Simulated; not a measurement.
## Run report: In2O3, band-structure calculation

System: In2O3 (10 atoms in the cell).
Method: DFT, PBE, plane waves, PAW, no spin polarisation.

The structure was built on a prototype by a generator. The geometry comes from this level: r2SCAN (a point of a series of strains). It belongs to a series of runs on one base structure; here: epitaxial_xy strain -3.0%. Figures and captions count atoms from 1; the log counts them from 0 in places.

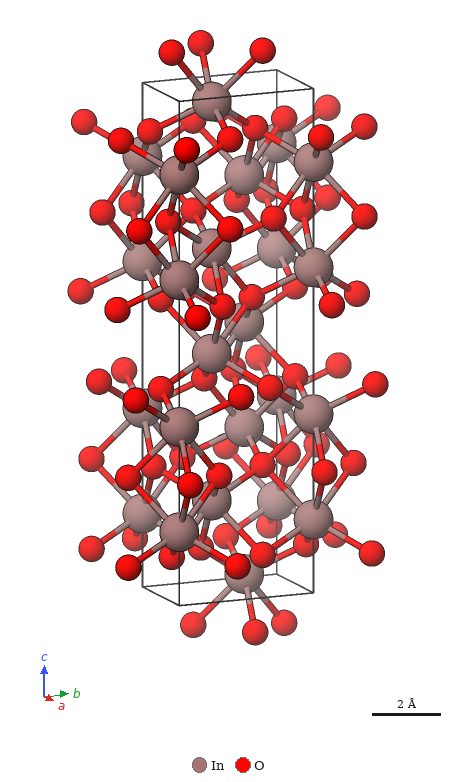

The structure (ball-and-stick view of the cell 3 times as large as that of the calculation, set on its symmetry axes, seen slightly off an axis; bonded neighbours outside the cell are drawn too).

The input:
```yaml
crystal:
  lattice:
    - [2.6712064083, 1.5422217389, 5.0144145921]
    - [-2.6712064083, 1.5422217389, 5.0144145921]
    - [0.0, -3.0844434778, 5.0144145921]
  atoms:
    - { symbol: In, position: [0.8543761959, 0.8543761959, 0.8543761959] }
    - { symbol: In, position: [0.3543761959, 0.3543761959, 0.3543761959] }
    - { symbol: In, position: [0.1456238041, 0.1456238041, 0.1456238041] }
    - { symbol: In, position: [0.6456238041, 0.6456238041, 0.6456238041] }
    - { symbol: O, position: [0.4522516791, 0.0477483209, 0.75] }
    - { symbol: O, position: [0.0477483209, 0.75, 0.4522516791] }
    - { symbol: O, position: [0.5477483209, 0.9522516791, 0.25] }
    - { symbol: O, position: [0.25, 0.5477483209, 0.9522516791] }
    - { symbol: O, position: [0.9522516791, 0.25, 0.5477483209] }
    - { symbol: O, position: [0.75, 0.4522516791, 0.0477483209] }
kpoints:
  mp_grid: { grid: [6, 6, 6] }
  band_path:
    path:
      - [0.0, 0.0, 0.0]
      - [0.5, 0.5, 0.5]
      - [0.7618181098, 0.2381818902, 0.5]
      - [0.5, -0.2381818902, 0.2381818902]
      - [0.5, 0.0, 0.0]
      - [0.3690909451, -0.3690909451, 0.0]
      - [0.6309090549, 0.0, 0.3690909451]
      - [0.5, 0.0, 0.5]
    npoints: 1
hamiltonian:
  xc: pbe
scf:
  occupations: { method: fermi_dirac, width: 0.02 }
  n_extra_bands: 6
output:
  forces: true
  stress: true
  eigenvalues: true
```

Run on 2 threads of AMD EPYC (Zen 3), 1656 GiB of memory available, shared host.

Launched with:
```bash
dft run input.yaml --threads 2 --pin off --max-ram 29491MiB --backend cpu --events-out ev --progress --plain --runs-dir out
```

The program's output:
```
scf.n_extra_bands = 6 over 44 filled bands (N_el = 88.0): the run solves 50 bands
Engine: dft, x86_64-unknown-linux-gnu
Pseudopotentials: kind: paw
Pseudopotential: In, paw, valence charge 13, recommended cutoff 420 eV (normal), In.paw
Pseudopotential: O, paw, valence charge 6, recommended cutoff 420 eV (normal), O.paw
Functional definition: PBE
  parameter kappa = 0.804
  parameter beta = 0.06672455060314922
  exchange = pbe_x(kappa = kappa, mu = beta*pi^2/3)
  correlation = pbe_c(beta = beta)
Crystal: 10 atoms, lattice volume = 123.944 Å³
Basis set: ecut = 420 eV, 2393 PW (Γ), exchange–correlation on 80×80×80 points (8 copies of the dense FFT grid, shifted against one another)
Bands: 50, of which v1, the nominal top of the filled ones, is band 44 counted from 1 (43 counted from 0)
Symmetry: 12 space group operations
Space group: R-3c (ITA 167), of the structure as read, at distance tolerance 5.0e-5 Å
k-points: 32 of 216
Non-local potential: In, projectors of the file, l = 0: 2, l = 1: 2, l = 2: 2, l = 3: 2
Non-local potential: O, projectors of the file, l = 0: 2, l = 1: 2, l = 2: 1
PAW form: soft (Blöchl's): semilocal exchange-correlation on the pseudo side does not see the compensation charge
PAW one-centre angular grid: In, 590 points (default); XC on 64 Gauss nodes
PAW one-centre angular grid: O, 110 points (default); XC on 64 Gauss nodes
Initial density: superposition of atomic densities (neutral atoms: chi_scale 0, normalization atom), corrected by the library's trained network
Initial wavefunctions: pseudopotential atomic-orbital guess
Functional: x = pbe(κ = 0.804, μ = 0.2195149727645171), c = pbe(β = 0.06672455060314922)
SCF iter   1: F=—  HF=-25795.954195 eV  |F-HF|=—  |Δ(HF+E_count)|=         —  Δρ=1.01e-3  dr2=6.19e-4  ethr=1.77e-3  ⟨swp⟩=7.1  Hψ=6105  notcnv=0
preconditioner: auto → Resta (q_TF=auto, 2.577 Å⁻¹)  ε∞=5.2  [insulator: Δε(μ)=1.357 eV  Ē_g=15.246 eV  σ=0.020 eV  W_gap=1.00  n_scr=34 (ndim 8)  ℏωp=31.3 eV  f_vac=0.029  D(μ)=0.00/eV (n_scr^D=0)  ε∞_Penn≈5.2]
SCF iter   2: F=—  HF=-25795.954555 eV  |F-HF|=—  |Δ(HF+E_count)|=   3.60e-4  Δρ=5.37e-4  dr2=1.28e-4  ethr=7.04e-7  ⟨swp⟩=3.1  Hψ=3803  notcnv=0  defer=33
SCF iter   3: F=—  HF=-25795.954892 eV  |F-HF|=—  |Δ(HF+E_count)|=   3.37e-4  Δρ=2.35e-4  dr2=3.96e-5  ethr=1.45e-7  ⟨swp⟩=2.0  Hψ=2074  notcnv=0  defer=33
SCF iter   4: F=—  HF=-25795.954976 eV  |F-HF|=—  |Δ(HF+E_count)|=   8.45e-5  Δρ=3.97e-5  dr2=2.67e-6  ethr=4.50e-8  ⟨swp⟩=2.8  Hψ=2956  notcnv=0  defer=33
SCF iter   5: F=—  HF=-25795.954979 eV  |F-HF|=—  |Δ(HF+E_count)|=   2.35e-6  Δρ=1.37e-5  dr2=2.85e-7  ethr=3.04e-9  ⟨swp⟩=2.9  Hψ=3311  notcnv=0  defer=33
SCF iter   6: F=-25795.954979 eV  HF=-25795.954979 eV  |F-HF|=1.74e-8  |Δ(HF+E_count)|=   3.89e-7  Δρ=4.57e-6  dr2=2.76e-8  ethr=1.14e-10  ⟨swp⟩=9.5  Hψ=6694  notcnv=0
SCF 1 converged in 6 iterations: F = -25795.954979 eV  dr2 = 2.76e-8
  greatest PAW one-centre occupation: 0.990 electrons in one spin orbital (limit 2), on the In atom at site 2 (counted from 0), in its partial waves of l = 2
NSCF: frozen V_eff on 8 k-points
SCF converged after 6 iterations
Free energy (F): -25795.954979 eV
Harris-Foulkes:  -25795.954979 eV  (|F-HF|=1.74e-8)
Internal energy: -25795.954979 eV  (E = F + TS)
E sigma→0 (E₀):  -25795.954979 eV
Fermi energy:    10.037503 eV
--- Per-component energies (eV) ---
  E_band       = 60.665561
  E_kinetic    = 2042.034582
  E_local      = -5862.325783  (includes V_loc(G=0)·N_el)
  E_nonlocal   = 1776.223639
  E_hartree    = 2265.229250
  E_xc         = -1300.292454
  E_vxc        = -959.377202  (∫ρ·V_xc dr)
  E_paw        = -17594.381207  (= ΣΔE_a)
  E_vpaw       = -1466.365206  (= ΣTr[D̂ρ^β])
  E_aug_tail   = 0.014726  (compensation charges beyond the density's cutoff)
  E_ewald      = -7122.457731
  E_smearing   = -0.000000  (= −TS)
  E_closure    = -0.000000  (closes the sum)
  Σ components = -25795.954979   (vs F -25795.954979, Δ=0.00e0)
--- Forces (eV/Å), atoms counted from 1 ---
  atom   1  In     0.00000000     0.00000000     0.08815415
  atom   2  In    -0.00000000     0.00000000     0.08815415
  atom   3  In    -0.00000000    -0.00000000    -0.08815415
  atom   4  In     0.00000000    -0.00000000    -0.08815415
  atom   5  O      0.00075899     0.00000000    -0.00000000
  atom   6  O     -0.00037950    -0.00065730     0.00000000
  atom   7  O     -0.00075899     0.00000000    -0.00000000
  atom   8  O      0.00037950    -0.00065730     0.00000000
  atom   9  O      0.00037950     0.00065730    -0.00000000
  atom  10  O     -0.00037950     0.00065730    -0.00000000
  max |Σ_I F_I| component: 4.01e-18 eV/Å
--- Stress (GPa, compression-positive) ---
       16.693436       0.000000       0.000000
        0.000000      16.693436      -0.000000
        0.000000      -0.000000       6.616965
  P = ⅓ Tr σ = 13.3346 GPa (133.346 kbar)
--- Band table (eV; the first three rows and the last of 32) ---
  k-point 0: bands = ["-8.5432", "-7.6285", "-7.6285", "-7.3983", "-7.3551", "-7.3551", "-3.1125", "-3.1125", "-2.9757", "-2.9757", "-2.8811", "-2.7877", "-2.7695", "-2.7695", "-2.7183", "-2.7183", "-2.6355", "-2.6355", "-2.5410", "-2.5339", "-2.5339", "-2.4951", "-2.2234", "-2.2234", "-1.4105", "-1.4105", "3.2320", "4.0401", "5.1309", "5.1309", "5.7962", "6.1938", "6.6363", "6.6363", "6.8097", "8.4405", "8.4405", "8.4775", "8.7449", "8.7449", "8.9902", "8.9902", "9.3413", "9.3413", "10.7034", "15.1499", "15.6934", "17.1882", "18.0662", "18.0662"]
  k-point 1: bands = ["-8.4621", "-7.6171", "-7.6166", "-7.4761", "-7.3771", "-7.3717", "-3.0956", "-3.0847", "-2.9684", "-2.9616", "-2.8769", "-2.8279", "-2.7659", "-2.7511", "-2.7293", "-2.7072", "-2.6538", "-2.6405", "-2.5463", "-2.5255", "-2.5078", "-2.4529", "-2.2506", "-2.2141", "-1.5459", "-1.4614", "3.3712", "3.9832", "4.7831", "5.5550", "5.6480", "6.4243", "6.6685", "7.0010", "7.2525", "7.7175", "8.3115", "8.3962", "8.5470", "8.6557", "8.9595", "9.0032", "9.0893", "9.2573", "11.5718", "15.4618", "15.5114", "16.8345", "17.4023", "18.1275"]
  k-point 2: bands = ["-8.2429", "-7.6756", "-7.5790", "-7.5766", "-7.4360", "-7.4341", "-3.0690", "-3.0306", "-2.9433", "-2.9180", "-2.8731", "-2.8606", "-2.7703", "-2.7609", "-2.7342", "-2.7225", "-2.6413", "-2.6337", "-2.5857", "-2.5114", "-2.5097", "-2.3540", "-2.2332", "-2.1745", "-1.8180", "-1.6288", "3.7257", "4.1363", "4.3269", "5.5543", "6.1559", "6.5184", "6.7210", "7.1366", "7.6245", "7.7132", "8.0113", "8.0708", "8.4370", "8.5873", "8.6271", "8.6571", "9.0797", "9.2200", "13.0022", "15.2728", "15.4457", "15.9689", "17.4053", "17.8850"]
  k-point 31: bands = ["-8.0099", "-8.0099", "-7.4972", "-7.4972", "-7.4972", "-7.4972", "-2.9962", "-2.9962", "-2.9962", "-2.9962", "-2.9481", "-2.9481", "-2.7857", "-2.7857", "-2.7857", "-2.7857", "-2.5373", "-2.5373", "-2.5373", "-2.5373", "-2.4169", "-2.4169", "-1.9197", "-1.9197", "-1.9197", "-1.9197", "4.2360", "4.2360", "5.3871", "5.3871", "6.2820", "6.2820", "6.2820", "6.2820", "7.1670", "7.1670", "8.0792", "8.0792", "8.0792", "8.0792", "9.1486", "9.1486", "9.1486", "9.1486", "13.8295", "13.8295", "16.6955", "16.6955", "18.0160", "18.0160"]
```

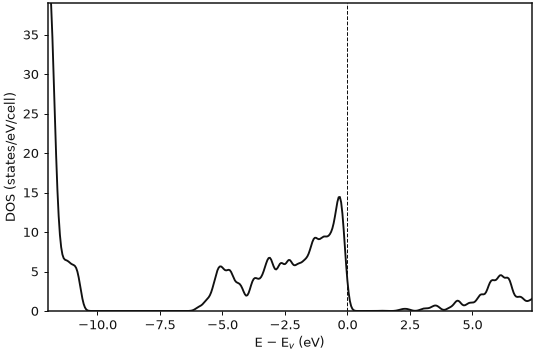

Density of states (the curve is built from the levels of the k mesh with Gaussians 0.3 eV wide, which also blur the band edges), with energies from the valence-band top. There is a gap of 1.36 eV on the k-point mesh. Small ripples come from the finite k-point mesh.

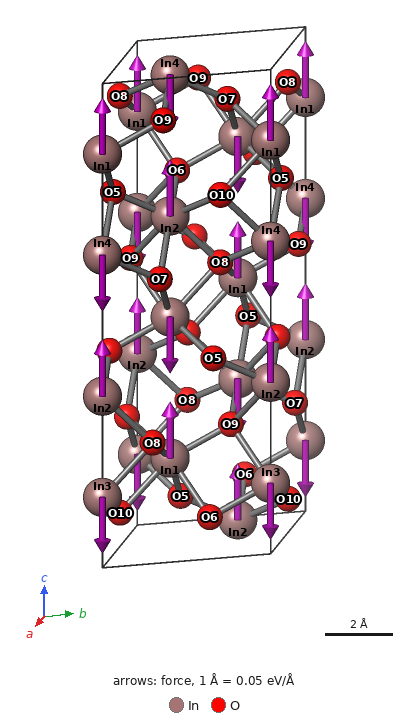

Forces on the atoms as pink arrows (ball-and-stick view of the cell 3 times as large as that of the calculation, set on its symmetry axes, seen slightly off an axis; atoms are numbered from 1 in the order of the input). The largest act on all 4 In atoms (0.09 eV/Å). The geometry is not a stationary point of this energy.

Results in brief:

- outcome: converged
- space group (tolerance 0.01 Å): R-3c (167)
- electrons treated: 88
- free energy: −25795.9550 eV
- Fermi energy: 10.038 eV
- gap on the k-point mesh: 1.36 eV
- pressure: 13.33 GPa
- largest force (length of the vector): 0.088 eV/Å
- wall time: 6.2 s (CPU time 12 s)
- peak memory: 0.6 GiB
